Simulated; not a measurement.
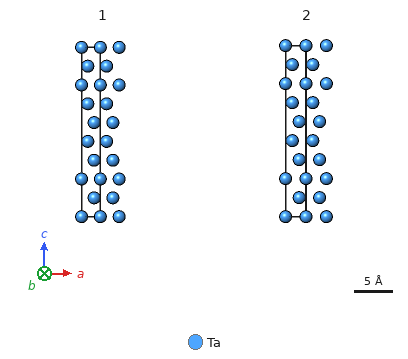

Two geometries of solid Ta (built on the samarium (9R)_166 type) (coarse preliminary run), drawn at one scale. One is the start of a relaxation, the other its converged end. A spheres-only model of the conventional cell (3 times the calculation's cell), repeated 2 × 1 × 1 with one cell outlined, seen along the b axis. Lengths and directions refer to the drawn axes.

Method: DFT PBEsol, scalar-relativistic, plane waves, PAW. Settings: plane-wave cutoff 420 eV; k-point mesh 6 × 6 × 6; occupations gaussian; smearing width 0.1 eV; no spin polarisation; cell and atoms relaxed; force threshold 0.04 eV/Å; at most 70 steps.

Which of the two is the end point?

Structure 1 is the relaxed one. Case: samarium (9R) type (R-3m, No. 166). No atom moves by more than 0.005 Å relative to the cell. Cell: a = b 3.134 → 2.884 Å (−8.0 %), c 22.723 → 22.492 Å (−1.0 %). Volume −16.2 %. Some distances before and after: Ta–Ta 3.134 → 2.884 Å, Ta–Ta 3.106 → 3.002 Å. The space group stays R-3m (No. 166). The energy falls by 0.971 eV per cell of the calculation in 4 accepted moves (5 points after the start). The largest force component goes from 0.013 to 0.018 eV/Å. The pressure goes from −24.80 to 0.27 GPa. The SCF was repeated once at an unchanged geometry on a basis and grid sized afresh for the cell, which shifted the energy by 1.4 meV per cell of the calculation at most. The run took of the order of 8 core-seconds on a shared host.
